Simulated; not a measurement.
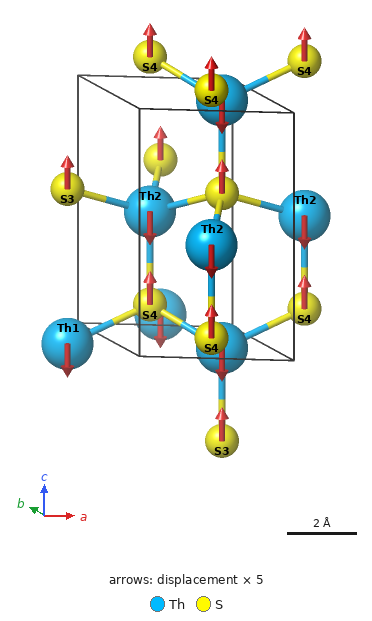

This is a relaxation of crystalline ThS (built on the wurtzite type) (coarse preliminary run). The starting structure is drawn; red arrows show the displacements (the part carried along by the change of the cell is left out), magnified 5 times.

A ball-and-stick model of the cell of the calculation, seen slightly off an axis.

Method: DFT PBEsol, scalar-relativistic, plane waves, PAW. Set-up: plane-wave cutoff 420 eV; k-point mesh 6 × 6 × 4; occupations gaussian; smearing width 0.05 eV; no spin polarisation; cell relaxed at fixed volume; force threshold 0.04 eV/Å; at most 40 steps.

What did the optimiser do to the structure, and how much energy did it gain?

Answer. The energy falls by 0.362 eV per cell of the calculation in 4 accepted moves (5 points after the start). Largest force component: 0.38 eV/Å at the start, 0.0092 eV/Å at the end. The pressure goes from −4.10 to −6.43 GPa. At 1 point the geometry stayed and the basis and grid were re-selected for the new cell (energy shift of 4.8 meV per cell of the calculation at most each time). The largest moves relative to the cell, 0.20 Å, are those of Th1, Th2, S3 and S4. S4 goes along +c. Largest moves by element: S 0.20 Å, Th 0.20 Å. The drawn cell changes at constant volume: a = b 4.515 → 4.239 Å (−6.1 %), c 7.394 → 8.388 Å (+13.4 %). Some distances before and after: Th1–S4 2.766 → 2.847 Å, Th1–S3 2.771 → 2.739 Å. Bond angles that change, for instance: Th1–S4–Th1 109.4° → 96.2°, S4–Th1–S4 109.4° → 96.2°, S3–Th1–S4 109.6° → 120.7°. The space group stays P6_3mc (No. 186).

Time and hardware: the PBEsol fixed-volume relaxation behind this (4 atoms in its input) took 39 s (wall time) on 4 threads (processor not recorded). The program was a development build.
